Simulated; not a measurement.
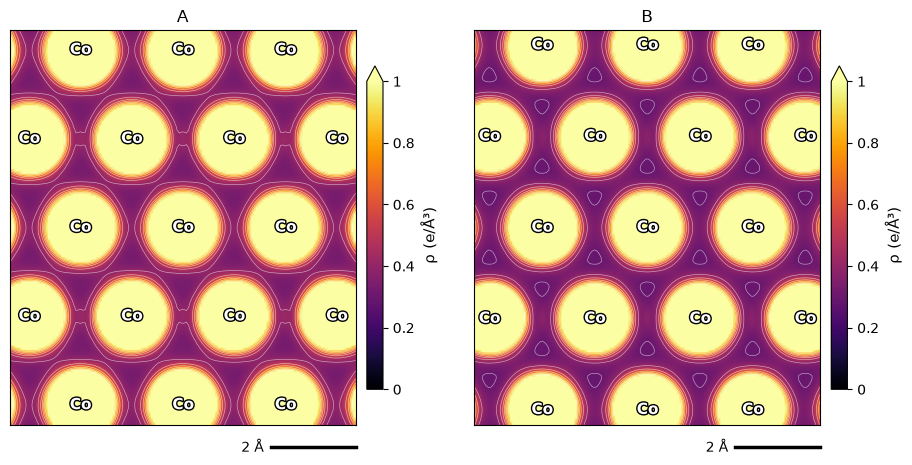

Co. The valence pseudo-density of two cells that differ in size, on the (101̄) plane of each (indices in the axes of the calculation cell), at one length scale and on one colour scale: B has 10.7 Å³ an atom and A 9.9.

Theory: DFT, PBE, plane waves (420 eV) with PAW, scalar-relativistic.

The larger cell:

```
CELL_PARAMETERS angstrom
2.47524 0.00000 0.00000
0.00000 2.47524 0.00000
0.00000 0.00000 3.49874
ATOMIC_POSITIONS crystal
Co 0.00000 0.00000 0.00000
Co 0.50000 0.50000 0.50000
```

The smaller cell: a = 2.410 Å, b = 2.410 Å, c = 3.407 Å, α = 90.00°, β = 90.00°, γ = 90.00°.

**What changes from the larger cell to the smaller?**

From the larger cell to the smaller, the shortest Co–Co contact goes from 2.47 to 2.41 Å, and the density at its midpoint from 0.35 to 0.39 e/Å³; the pressure goes from 3.9 to 26 GPa.

Timing: of two timed runs behind this (PBE equation of state; inputs of 2 atoms), the shorter took 26 s of wall time and the longer 29 s, on one thread of Intel Xeon Platinum 8259CL (Skylake/Cascade Lake). The hosts were shared with other jobs. The program was a development build.
